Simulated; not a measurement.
# Dielectric response of ZnO (10-10) films, part 4 of 5

How well do thin wurtzite ZnO (10-10) films screen a perpendicular field?

Plane-wave DFT, PBE, built-in PAW (the session's first sound run).

So far, electron affinity, upper face (eV): step 2 (relaxation, 12 atoms, units 3) 4.78; step 3 (the relaxed film, single point, 12 atoms, units 3) 4.78; step 10 (relaxation, 16 atoms, units 4) 4.89; step 11 (the relaxed film, single point, 16 atoms, units 4) 4.89; step 15 (relaxation, 24 atoms, units 6) 5.01.

## (17) The relaxed film, single point, 24 atoms, units 6

The next thickness, treated alike, so that differences show the interior and the faces cancel.

The input, input.yaml:

```yaml
crystal:
  lattice:
    - [3.25, 0.0, 0.0]
    - [0.0, 5.21, 0.0]
    - [0.0, 0.0, 33.0111069989]
  atoms:
    - { symbol: Zn, position: [0.0, 0.035041223, 0.2776758425] }
    - { symbol: O, position: [0.0, 0.3854935209, 0.2669674855] }
    - { symbol: Zn, position: [0.5, 0.4972559607, 0.2932261816] }
    - { symbol: O, position: [0.5, 0.8783658232, 0.2976498357] }
    - { symbol: Zn, position: [0.5, -0.000568821, 0.3566160807] }
    - { symbol: O, position: [0.5, 0.3797888184, 0.3535925853] }
    - { symbol: Zn, position: [0.0, 0.4926627056, 0.3830143586] }
    - { symbol: O, position: [0.0, 0.8774032686, 0.3847434598] }
    - { symbol: Zn, position: [0.0, -0.0045571159, 0.4423581864] }
    - { symbol: O, position: [0.0, 0.3785625027, 0.441062285] }
    - { symbol: Zn, position: [0.5, 0.4944036401, 0.4706756684] }
    - { symbol: O, position: [0.5, 0.8781484631, 0.4717197594] }
    - { symbol: Zn, position: [0.5, -0.0055963601, 0.5293243321] }
    - { symbol: O, position: [0.5, 0.3781484629, 0.5282802412] }
    - { symbol: Zn, position: [0.0, 0.4954428845, 0.5576418141] }
    - { symbol: O, position: [0.0, 0.8785625028, 0.5589377155] }
    - { symbol: Zn, position: [0.0, -0.007337292, 0.6169856418] }
    - { symbol: O, position: [0.0, 0.3774032699, 0.6152565405] }
    - { symbol: Zn, position: [0.5, 0.4994311823, 0.6433839191] }
    - { symbol: O, position: [0.5, 0.8797888202, 0.6464074142] }
    - { symbol: Zn, position: [0.5, -0.0027440359, 0.7067738179] }
    - { symbol: O, position: [0.5, 0.3783658262, 0.7023501638] }
    - { symbol: Zn, position: [0.0, 0.5350412258, 0.7223241572] }
    - { symbol: O, position: [0.0, 0.885493524, 0.7330325137] }
kpoints:
  mp_grid: { grid: [8, 6, 1] }
hamiltonian:
  xc: pbe
scf:
  occupations: { method: fixed }
  convergence: { dr2_threshold: 1.0e-09 }
efield:
  axis: 3
  dipole_correction: true
  ramp_position: 0.97
  ramp_width: 0.06
output:
  eigenvalues: true
  dos: { projected: true, e_range: [-7, 7] }
  write_potential: true
  write_density: true
  volumetric_format: npy
checkpoint:
  write: end6.run
  compress: false
  write_wavefunctions: false
```

Started as:

```
$ dft run input.yaml --threads 8 --pin off --max-ram 12288MiB --backend cpu --events-out ev --progress --plain --runs-dir out
```

Numbers of over 12 decimals in the logs are rounded to 6 here.

Output:

```text
[...]
Crystal: 24 atoms, lattice volume = 558.961 Å³
Basis set: ecut = 420 eV, 10977 PW (Γ)
Bands: 132, of which v1, the nominal top of the filled ones, is band 108 counted from 1 (107 counted from 0)
Symmetry: 2 space group operations
k-points: 20 of 48 (time reversal used)
[...]
k-point 1: bands = [... 104 lower, 0.5746, 0.5864, 0.8822, 0.8897, 2.2650, 2.6749, 3.2936, 4.0270, ... 20 higher]
  k-point 2: bands = [... 104 lower, 0.5673, 0.5709, 0.7252, 0.7352, 3.2060, 3.4863, 3.9427, 4.4916, ... 20 higher]
  k-point 19: bands = [... 104 lower, -0.4816, -0.4816, -0.0541, -0.0541, 6.0248, 6.0248, 6.5216, 6.5216, ... 20 higher]
[key lines of the parts left out:]
SCF converged after 11 iterations
Free energy (F): -46640.207643 eV
Fermi energy:    0.954072 eV
Dipole field:    D = -0.000000 V/Å  (p = -0.000001 e·Å, saw-weighted, corrected)
Work function:   Φ+ = 5.7894 eV   Φ− = 5.7894 eV
```

The job ended after 38 s (8 threads of Arm Neoverse V2, shared host; peak memory 3.5 GiB).

Running mean over 2.815 Å of the planar mean; the ramp of the sawtooth is left out. Table of electron's electrostatic potential energy less the highest filled level by z:

| z (Å) | electron's electrostatic potential energy less the highest filled level (eV) |
| --- | --- |
| 4 | 5.79 |
| 6 | 5.77 |
| 8 | 1.12 |
| 10 | -3.85 |
| 12 | -3.55 |
| 14 | -3.39 |
| 16 | -3.41 |
| 18 | -3.58 |
| 20 | -3.50 |
| 22 | -3.55 |
| 24 | -3.08 |
| 26 | 5.21 |
| 28 | 5.79 |

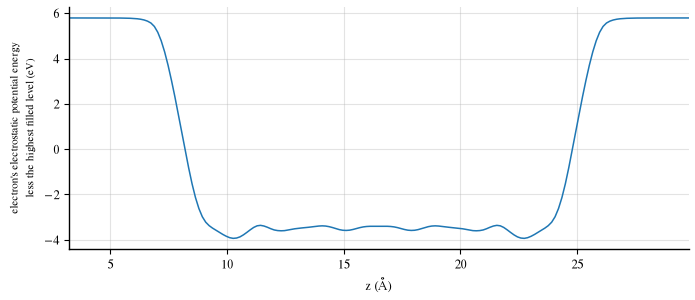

Electron's electrostatic potential energy less the highest filled level, plotted against z.

The gap is 0.78 eV, with the valence edge 5.79 eV and the conduction edge 5.01 eV under the upper vacuum level.

## (18) Single point, 24 atoms, units 6, field 0.1 V/Å

Edit input.yaml of step 17 so:

```diff
@@ -36,3 +36,3 @@
   occupations: { method: fixed }
-  convergence: { dr2_threshold: 1.0e-09 }
+  convergence: { dr2_threshold: 1.0e-10 }
 efield:
@@ -42,5 +42,4 @@
   ramp_width: 0.06
+  amplitude: 0.1
 output:
-  eigenvalues: true
-  dos: { projected: true, e_range: [-7, 7] }
   write_potential: true
@@ -48,5 +47 @@
   volumetric_format: npy
-checkpoint:
-  write: end6.run
-  compress: false
-  write_wavefunctions: false
```

Output:

```text
[...]
Crystal: 24 atoms, lattice volume = 558.961 Å³
Basis set: ecut = 420 eV, 10977 PW (Γ)
Bands: 132, of which v1, the nominal top of the filled ones, is band 108 counted from 1 (107 counted from 0)
Symmetry: 2 space group operations
k-points: 20 of 48 (time reversal used)
[...]
k-point 0: bands = [... 104 lower, 0.6445, 0.7374, 0.8211, 1.0841, 1.7186, 2.3004, 3.0391, 3.8652, ... 20 higher]
  k-point 1: bands = [... 104 lower, 0.5857, 0.6752, 0.7572, 1.0182, 2.2467, 2.6807, 3.2953, 4.0262, ... 20 higher]
  k-point 2: bands = [... 104 lower, 0.4582, 0.6032, 0.6906, 0.8617, 3.1779, 3.4959, 3.9457, 4.4909, ... 20 higher]
  k-point 19: bands = [... 104 lower, -0.4325, -0.3840, -0.2013, 0.0925, 5.8888, 6.1525, 6.4849, 6.5076, ... 20 higher]
[key lines of the parts left out:]
SCF converged after 16 iterations
Free energy (F): -46640.214167 eV
Fermi energy:    1.084073 eV
Dipole field:    D = 0.042241 V/Å  (p = 0.130484 e·Å, saw-weighted, corrected)
```

The job ended after 45 s (8 threads; peak memory 3.5 GiB; 6 min of CPU time).

The dipole is 0.130 e·Å, and the gap on the mesh 0.635 eV.

## (19) Single point, 24 atoms, units 6, field -0.1 V/Å

Edit input.yaml of step 18 so:

```diff
@@ -42,3 +42,3 @@
   ramp_width: 0.06
-  amplitude: 0.1
+  amplitude: -0.1
 output:
```

Output:

```text
[...]
Crystal: 24 atoms, lattice volume = 558.961 Å³
Basis set: ecut = 420 eV, 10977 PW (Γ)
Bands: 132, of which v1, the nominal top of the filled ones, is band 108 counted from 1 (107 counted from 0)
Symmetry: 2 space group operations
k-points: 20 of 48 (time reversal used)
[...]
k-point 0: bands = [... 104 lower, 0.6445, 0.7374, 0.8211, 1.0841, 1.7186, 2.3004, 3.0391, 3.8652, ... 20 higher]
  k-point 1: bands = [... 104 lower, 0.5857, 0.6752, 0.7572, 1.0182, 2.2467, 2.6807, 3.2953, 4.0262, ... 20 higher]
  k-point 2: bands = [... 104 lower, 0.4582, 0.6032, 0.6906, 0.8617, 3.1779, 3.4959, 3.9457, 4.4909, ... 20 higher]
  k-point 19: bands = [... 104 lower, -0.4325, -0.3840, -0.2013, 0.0925, 5.8888, 6.1525, 6.4849, 6.5076, ... 20 higher]
[key lines of the parts left out:]
SCF converged after 16 iterations
Free energy (F): -46640.214167 eV
Fermi energy:    1.084073 eV
Dipole field:    D = -0.042241 V/Å  (p = -0.130484 e·Å, saw-weighted, corrected)
```

Elapsed: 45 s, on 8 threads; peak memory 3.5 GiB.

The dipole is -0.130 e·Å, and the gap on the mesh 0.635 eV.

## (20) Response with the atoms held, 24 atoms, units 6

This step: plane-wave DFT, PBE, built-in PAW; response to a field along the normal, atoms held.

Local field over the applied field, running mean. From the potentials at -0.1 and 0.1 V/Å; running mean over 2.815 Å, taken twice. The local field over applied field by z:

| z (Å) | local field over applied field |
| --- | --- |
| 4 | 0.999 |
| 6 | 0.940 |
| 8 | 0.566 |
| 10 | 0.226 |
| 12 | 0.195 |
| 14 | 0.195 |
| 16 | 0.195 |
| 18 | 0.195 |
| 20 | 0.195 |
| 22 | 0.195 |
| 24 | 0.345 |
| 26 | 0.793 |
| 28 | 0.990 |

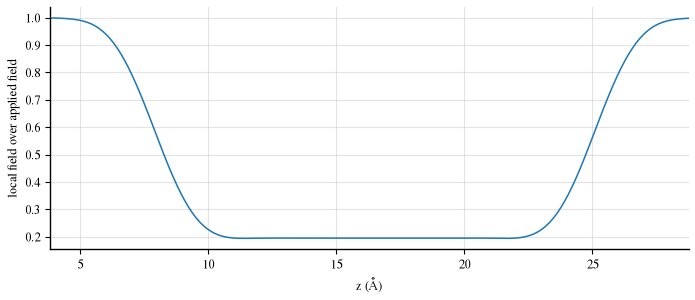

Local field over applied field, plotted against z.

The induced dipole is that of a conductor 13.94 Å thick.

## (21) Field on, atoms free, 24 atoms, units 6, field 0.05 V/Å

This step: plane-wave DFT, PBE, built-in PAW.

The same pair of relaxations in the field for this thickness.

Edit input.yaml of step 19 so:

```diff
@@ -42,3 +42,6 @@
   ramp_width: 0.06
-  amplitude: -0.1
+  amplitude: 0.05
+relax:
+  f_tol: 0.0006
+  max_steps: 70
 output:
```

Output:

```text
[...]
Crystal: 24 atoms, lattice volume = 558.961 Å³
Basis set: ecut = 420 eV, 10977 PW (Γ), exchange–correlation on 48×72×450 points (8 copies of the dense FFT grid, shifted against one another)
Bands: 132, of which v1, the nominal top of the filled ones, is band 108 counted from 1 (107 counted from 0)
Symmetry: 2 space group operations
k-points: 20 of 48 (time reversal used)
[...]
- { symbol: Zn, position: [0.0, -0.00768619, 0.616997] }
    - { symbol: O, position: [0.0, 0.377046, 0.615247] }
    - { symbol: Zn, position: [0.5, 0.498966, 0.643435] }
    - { symbol: O, position: [0.5, 0.879320, 0.646353] }
    - { symbol: Zn, position: [0.5, -0.00330273, 0.706766] }
    - { symbol: O, position: [0.5, 0.377820, 0.702357] }
    - { symbol: Zn, position: [0.0, 0.534248, 0.722419] }
    - { symbol: O, position: [0.0, 0.884875, 0.732948] }
[key lines of the parts left out:]
SCF converged after 6 iterations
Free energy (F): -46640.208649 eV
Fermi energy:    0.979900 eV
Dipole field:    D = 0.024372 V/Å  (p = 0.075285 e·Å, saw-weighted, corrected)
```

It took 99 s on 8 threads; peak memory 3.3 GiB; 13 min of CPU time.

Step by step:

| step | energy less that of the first step (eV) | largest force component (eV/Å) |
| --- | --- | --- |
| 1 | 0.0000 | 0.0230 |
| 2 | -0.0002 | 0.0135 |
| 3 | -0.0003 | 0.0009 |
| 4 | -0.0003 | 0.0002 |

The run keeps the 2 symmetry operations that it works with, so distortions that break them were not tested.

Final coordinates:

```xyz
24
Lattice="3.2500 0.0000 0.0000 0.0000 5.2100 0.0000 0.0000 0.0000 33.0111" Properties=species:S:1:pos:R:3
Zn    0.0000    0.1873    9.1695
O     0.0000    2.0122    8.8100
Zn    1.6250    2.5940    9.6797
O     1.6250    4.5795    9.8257
Zn    1.6250   -0.0008   11.7740
O     1.6250    1.9808   11.6706
Zn    0.0000    2.5684   12.6441
O     0.0000    4.5728   12.7003
Zn    0.0000   -0.0229   14.6039
O     0.0000    1.9732   14.5587
Zn    1.6250    2.5761   15.5383
O     1.6250    4.5755   15.5712
Zn    1.6250   -0.0297   17.4744
O     1.6250    1.9697   17.4383
Zn    0.0000    2.5802   18.4096
O     0.0000    4.5762   18.4500
Zn    0.0000   -0.0400   20.3678
O     0.0000    1.9644   20.3100
Zn    1.6250    2.5996   21.2405
O     1.6250    4.5813   21.3368
Zn    1.6250   -0.0172   23.3311
O     1.6250    1.9684   23.1856
Zn    0.0000    2.7834   23.8479
O     0.0000    4.6102   24.1954
```

The relaxation took 4 steps and lowered the energy by 2.5e-4 eV; the largest force on the free atoms ends at 2.3e-4 eV/Å.

The dipole is 0.0753 e·Å, and the gap on the mesh 0.750 eV.

## (22) Relaxing in the field, 24 atoms, units 6, field -0.05 V/Å

The opposite sign, again from the field-free geometry; the difference of the two cancels what relaxes without a field.

Edit input.yaml of step 21 so:

```diff
@@ -42,3 +42,3 @@
   ramp_width: 0.06
-  amplitude: 0.05
+  amplitude: -0.05
 relax:
```

Output:

```text
[...]
Crystal: 24 atoms, lattice volume = 558.961 Å³
Basis set: ecut = 420 eV, 10977 PW (Γ), exchange–correlation on 48×72×450 points (8 copies of the dense FFT grid, shifted against one another)
Bands: 132, of which v1, the nominal top of the filled ones, is band 108 counted from 1 (107 counted from 0)
Symmetry: 2 space group operations
k-points: 20 of 48 (time reversal used)
[...]
- { symbol: Zn, position: [0.0, -0.00703121, 0.616975] }
    - { symbol: O, position: [0.0, 0.377696, 0.615270] }
    - { symbol: Zn, position: [0.5, 0.499853, 0.643333] }
    - { symbol: O, position: [0.5, 0.880198, 0.646463] }
    - { symbol: Zn, position: [0.5, -0.00210968, 0.706775] }
    - { symbol: O, position: [0.5, 0.378986, 0.702352] }
    - { symbol: Zn, position: [0.0, 0.535948, 0.722230] }
    - { symbol: O, position: [0.0, 0.886222, 0.733119] }
[key lines of the parts left out:]
SCF converged after 6 iterations
Free energy (F): -46640.208649 eV
Fermi energy:    0.979900 eV
Dipole field:    D = -0.024372 V/Å  (p = -0.075285 e·Å, saw-weighted, corrected)
```

It took 100 s on 8 threads; peak memory 3.2 GiB.

Step by step:

| step | energy less that of the first step (eV) | largest force component (eV/Å) |
| --- | --- | --- |
| 1 | 0.0000 | 0.0230 |
| 2 | -0.0002 | 0.0135 |
| 3 | -0.0003 | 0.0009 |
| 4 | -0.0003 | 0.0002 |

The run keeps the 2 symmetry operations that it works with, so distortions that break them were not tested.

The relaxed structure:

```cif
data_structure
_symmetry_space_group_name_H-M 'P 1'
_symmetry_Int_Tables_number 1
_cell_length_a 3.2500
_cell_length_b 5.2100
_cell_length_c 33.0111
_cell_angle_alpha 90.000
_cell_angle_beta 90.000
_cell_angle_gamma 90.000
_cell_volume 558.96
loop_
_atom_site_label
_atom_site_type_symbol
_atom_site_fract_x
_atom_site_fract_y
_atom_site_fract_z
_atom_site_occupancy
Zn1 Zn 0.00000 0.03425 0.27758 1
O2 O 0.00000 0.38488 0.26705 1
Zn3 Zn 0.50000 0.49670 0.29323 1
O4 O 0.50000 0.87782 0.29764 1
Zn5 Zn 0.50000 0.99897 0.35657 1
O6 O 0.50000 0.37932 0.35365 1
Zn7 Zn 0.00000 0.49231 0.38300 1
O8 O 0.00000 0.87705 0.38475 1
Zn9 Zn 0.00000 0.99523 0.44232 1
O10 O 0.00000 0.37835 0.44110 1
Zn11 Zn 0.50000 0.49431 0.47065 1
O12 O 0.50000 0.87805 0.47174 1
Zn13 Zn 0.50000 0.99446 0.52930 1
O14 O 0.50000 0.37821 0.52831 1
Zn15 Zn 0.00000 0.49561 0.55761 1
O16 O 0.00000 0.87873 0.55898 1
Zn17 Zn 0.00000 0.99297 0.61698 1
O18 O 0.00000 0.37770 0.61527 1
Zn19 Zn 0.50000 0.49985 0.64333 1
O20 O 0.50000 0.88020 0.64646 1
Zn21 Zn 0.50000 0.99789 0.70677 1
O22 O 0.50000 0.37899 0.70235 1
Zn23 Zn 0.00000 0.53595 0.72223 1
O24 O 0.00000 0.88622 0.73312 1
```

The relaxation took 4 steps and lowered the energy by 2.5e-4 eV; the largest force on the free atoms ends at 2.3e-4 eV/Å.

The dipole is -0.0753 e·Å, and the gap on the mesh 0.750 eV.

## (23) Response with the atoms relaxed, 24 atoms, units 6

This step: plane-wave DFT, PBE, built-in PAW; response to a field along the normal, atoms relaxed.

Numbers from this step:

| Property | Result |
| --- | --- |
| equivalent conductor thickness p/(ε₀AE) | 16.09 Å |
| inner field over outer field | 0.09290 |
| local ε in the middle | 10.76 |

Local field over the applied field, running mean. From the potentials at -0.05 and 0.05 V/Å; running mean over 2.815 Å, taken twice. Table of local field over applied field by z:

| z (Å) | local field over applied field |
| --- | --- |
| 4 | 0.999 |
| 5 | 0.991 |
| 6 | 0.933 |
| 7 | 0.757 |
| 8 | 0.459 |
| 9 | 0.189 |
| 10 | 0.0825 |
| 11 | 0.0749 |
| 12 | 0.0989 |
| 13 | 0.0956 |
| 14 | 0.0916 |
| 15 | 0.0944 |
| 16 | 0.0920 |
| 17 | 0.0920 |
| 18 | 0.0944 |
| 19 | 0.0916 |
| 20 | 0.0954 |
| 21 | 0.0993 |
| 22 | 0.0748 |
| 23 | 0.0827 |
| 24 | 0.186 |
| 25 | 0.456 |
| 26 | 0.754 |
| 27 | 0.932 |
| 28 | 0.990 |

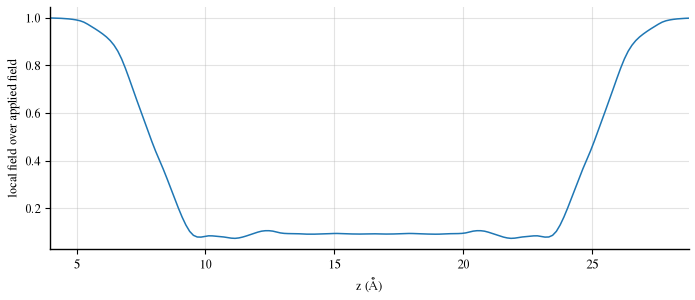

Local field over applied field against z.

The induced dipole is that of a conductor 16.09 Å thick.

## (24) Electronic ε from the series

This step: plane-wave DFT, PBE, built-in PAW; permittivity from the thickness series, atoms held.

Each added layer adds t(1 − 1/ε) to the dipole term, so the slope against thickness gives ε without a choice of where the film ends.

This step gave:

| Quantity | Value |
| --- | --- |
| slope | 0.8111 |
| intercept of the fit | 1.468 Å |
| ε of the interior | 5.293 |

The equivalent conductor thickness by distance between the outer atoms:

| distance between the outer atoms (Å) | equivalent conductor thickness (Å) |
| --- | --- |
| 6.78 | 6.96 |
| 9.64 | 9.29 |
| 15.38 | 13.9 |

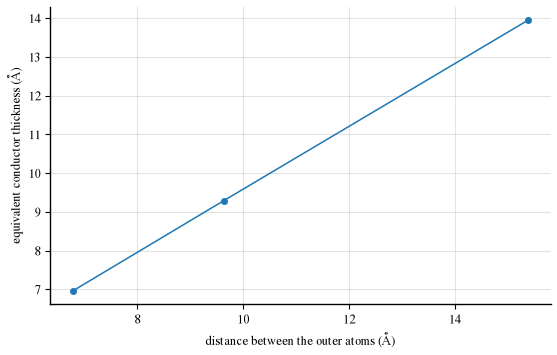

Equivalent conductor thickness against distance between the outer atoms.

By hand, from the thinnest and the thickest film: slope = (13.944 − 6.964) / (15.385 − 6.782) = 0.811, so ε = 1/(1 − 0.811) = 5.30.

## (25) Static ε from the series

This step: plane-wave DFT, PBE, built-in PAW; permittivity from the thickness series, atoms relaxed.

The same fit for the relaxed films. The nearer its slope lies to 1, the more ε hangs on small errors.

Numbers from this step:

- slope: 0.9200
- intercept of the fit: 1.936 Å
- ε of the interior: 12.50

The equivalent conductor thickness by distance between the outer atoms:

| distance between the outer atoms (Å) | equivalent conductor thickness (Å) |
| --- | --- |
| 6.78 | 8.18 |
| 15.38 | 16.1 |

By hand, from the thinnest and the thickest film: slope = (16.091 − 8.176) / (15.385 − 6.782) = 0.920, so ε = 1/(1 − 0.920) = 12.5. One nm of such a film has the capacitance of 3.9/12.5 = 0.31 nm of SiO₂ (its equivalent oxide thickness).

## (26) The bulk crystal

This step: plane-wave DFT, PBE, built-in PAW.

System of this step: wurtzite ZnO. Symmetry: P6_3mc, No. 186, hexagonal system. Conventional cell: a = 3.250 Å, b = 3.250 Å, c = 5.210 Å, α = 90.00°, β = 90.00°, γ = 120.00°. Nearest to Zn lie 4 O at 1.97 to 1.99 Å. Nearest to O lie 4 Zn at 1.97 to 1.99 Å. Farther neighbours and most contacts between anions are not listed.

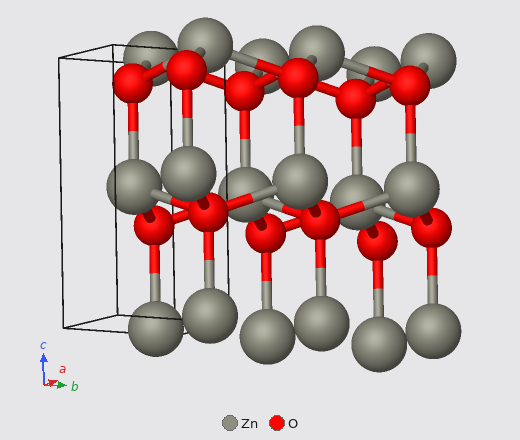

The cell of this step (zinc grey, oxygen red). 2×3×1 cells are drawn. Some periodic images of atoms are drawn too.

Band edges are better read in the bulk than in a thin slab, where confinement and surface states shift them. The bulk run gives them against its mean potential.

The input, input.yaml:

```yaml
crystal:
  lattice:
    - [3.25, 0.0, 0.0]
    - [-1.625, 2.8145825623, 0.0]
    - [0.0, 0.0, 5.21]
  atoms:
    - { symbol: Zn, position: [0.3333333333, 0.6666666667, 0.0] }
    - { symbol: Zn, position: [0.6666666667, 0.3333333333, 0.5] }
    - { symbol: O, position: [0.3333333333, 0.6666666667, 0.382] }
    - { symbol: O, position: [0.6666666667, 0.3333333333, 0.882] }
kpoints:
  mp_grid: { grid: [10, 10, 6] }
  band_path: { path: [VBM, CBM], npoints: 1 }
hamiltonian:
  xc: pbe
scf:
  occupations: { method: fixed }
  convergence: { dr2_threshold: 1.0e-09 }
output:
  eigenvalues: true
checkpoint:
  write: bulk.run
  compress: false
  write_wavefunctions: false
```

Output:

```text
[...]
Crystal: 4 atoms, lattice volume = 47.658 Å³
Basis set: ecut = 420 eV, 941 PW (Γ)
Bands: 22, of which v1, the nominal top of the filled ones, is band 18 counted from 1 (17 counted from 0)
Symmetry: 12 space group operations
[...]
k-points: 56 of 600 (time reversal used)
[...]
SCF iter   1: F=—  HF=-7773.667733 eV  |F-HF|=—  |Δ(HF+E_count)|=         —  Δρ=6.67e-4  dr2=6.42e-5  ethr=1.77e-3  ⟨swp⟩=5.1  Hψ=4933  notcnv=0  defer=109
[...]
SCF iter   8: F=-7773.669005 eV  HF=-7773.669005 eV  |F-HF|=3.35e-10  |Δ(HF+E_count)|=   5.70e-9  Δρ=9.97e-7  dr2=4.87e-10  ethr=2.78e-12  ⟨swp⟩=3.0  Hψ=4625  notcnv=0
SCF 1 converged in 8 iterations: F = -7773.669005 eV  dr2 = 4.87e-10
[...]
SCF converged after 8 iterations
Free energy (F): -7773.669005 eV
[...]
Internal energy: -7773.669005 eV  (E = F + TS)
E sigma→0 (E₀):  -7773.669005 eV
Fermi energy:    7.208226 eV
[...]
--- Band table (eV; the first three rows and the last of 56) ---
  k-point 0: bands = [... 14 lower, 6.4262, 7.1122, 7.2082, 7.2082, 8.0090, 12.4160, 15.4475, 20.0754]
  k-point 1: bands = [... 14 lower, 6.4796, 6.5619, 7.1565, 7.1565, 8.6511, 12.1865, 15.6524, 20.0781]
  k-point 2: bands = [... 14 lower, 6.6251, 6.6251, 7.0164, 7.0164, 9.6555, 11.5616, 16.2661, 18.7305]
  k-point 55: bands = [... 14 lower, 4.5990, 4.5990, 5.9840, 5.9840, 14.5963, 14.5963, 15.7222, 15.7222]
```

Run time: 1.4 s. Hardware: 8 threads; peak memory 0.42 GiB.

This step gave:

```
gap on the k-mesh                  : 0.8007 eV
gap along the path                 : 0.8007 eV
smallest direct gap along the path : 0.8007 eV
gap, the smaller of path and mesh  : 0.8007 eV
```

The gap is 0.80 eV.

(Part 4 of 5 ends here.)

[Logs are printed without paths, hosts, clocks, repeated set-up lines and the standing remarks that a program may print on its own settings, such as how far it seeks lower states.]

[Hosts, paths, dates, database ids (printed as entryN), source tags and the programs' standing remarks are cut or masked in the printed files.]

[Maps of the electrostatic potential energy from the program leave out the sawtooth potential of an applied field or a dipole correction, so their vacuum need not be flat; planar profiles and work functions include it.]
